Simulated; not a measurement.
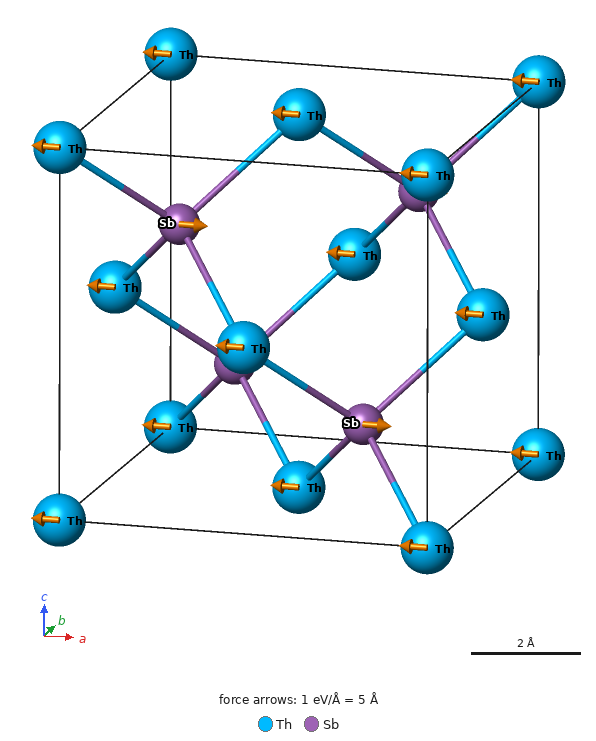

A changed version of crystalline ThSb (built on the zincblende type), with the computed forces as orange arrows. Besides, the cell is strained by +0.4 % along [0 1 1], −0.1 % along a, −0.6 % along [0 1 −1] (volume −0.2 %). A ball-and-stick model of the conventional cell (4 times the calculation's cell), seen slightly off an axis. Lengths and directions refer to the drawn axes.

Computed with DFT PBE, scalar-relativistic, plane waves, PAW. Settings: plane-wave cutoff 420 eV; k-point mesh 8 × 8 × 8; occupations gaussian; smearing width 0.05 eV; no spin polarisation.

**Describe the distortion and the response.**

The atoms keep their fractional coordinates. No relaxation follows. The energy changes by less than 1 meV per atom. The pressure goes from −0.1 to 0.0 GPa. The principal stresses (compression positive) are 0.4 GPa along [0 1 −1], −0.3 GPa along [0 1 1], none along the third axis. The largest forces, 0.11 eV/Å, act on Th and Sb; on the Th atom it points along −a. It is metallic before and after. Some distances before and after: Sb–Th 3.069 → 3.057 to 3.077 Å. The space group (tolerance 0.01 Å) goes from F-43m (No. 216) to Imm2 (No. 44).

Of two timed runs behind this (PBE single point; inputs of 2 atoms), the shorter needed 3 s of wall time and the longer 10 s, on 2 threads of Arm Neoverse V1. Launch command: `dft run input.yaml --threads 2 --pin off --max-ram 3072MiB --backend cpu --events-out ev --progress --plain --runs-dir out`. The hosts were shared with other jobs. The program was a development build.
